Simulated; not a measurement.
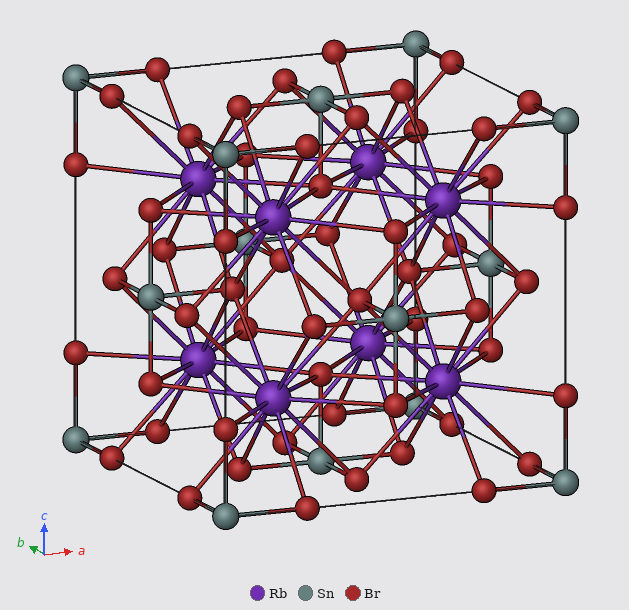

Drawn in the ball-and-stick manner and seen slightly off an axis. Thin lines show the conventional unit cell, with boundary atoms drawn in all their periodic places. Cell: a = 10.46 Å, b = 10.46 Å, c = 10.46 Å, α = 90.00°, β = 90.00°, γ = 90.00°.

About the cell: it is a generated cell, made by putting these elements into a known structure type (the compound may or may not exist in this form), and it is unrelaxed. It went into a calculation with the program.

> Notes on the structure:

The stoichiometry is Rb$_{2}$SnBr$_{6}$. Space group Fm-3m (No. 225), lattice face-centred cubic. Cell content: 8 Rb, 4 Sn, 24 Br, that is 4 formula units. Rb is coordinated by twelve Br in a cuboctahedral arrangement at about 3.7 Å. Sn bonds to six Br in an octahedral arrangement at about 2.5 Å. The neighbours of Br are four Rb and one Sn in a distorted square pyramidal arrangement (about 3.7 Å to Rb, 2.5 Å to Sn). With all bonds counted the structure is a three-dimensional framework. Leaving out the bonds to Rb, what remains is separate SnBr6 groups.

The calculation used DFT, PAW plane waves, PBE, with plane waves up to 420 eV, k-points about 0.26 Å⁻¹ apart, Gaussian smearing of 0.045 eV, no spin polarisation.

> Predict the gap.

A semiconductor at this level, with a gap of 1.87 eV on the k-mesh.

> How are the electrons shared out in a Bader analysis?

Rb +0.85 e; Sn +1.75 e; Br -0.58 e.

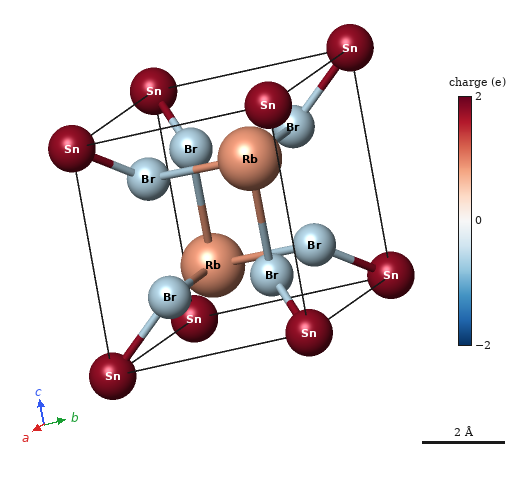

The atoms coloured by those charges. The run's cell of 9 atoms is drawn, so axes and origin can differ from the first picture.

> Is the structure in equilibrium?

No. The largest force is 1.40 eV/Å, on Br. The pressure is 5.4 GPa, so the cell would expand.

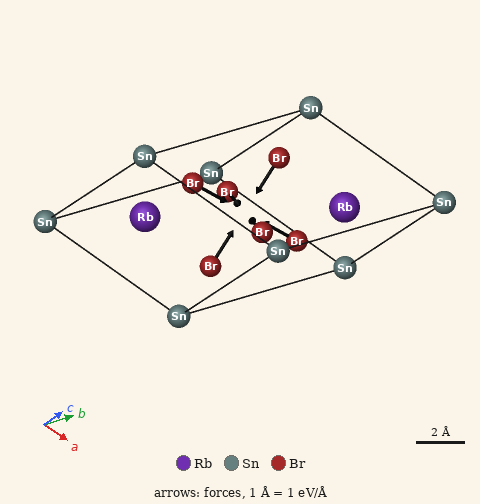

The forces as arrows. The run's cell of 9 atoms is drawn, so axes and origin can differ from the first picture.

The run behind this (9 atoms in its input) needed 88 s on one thread (processor not recorded). The program was a development build.
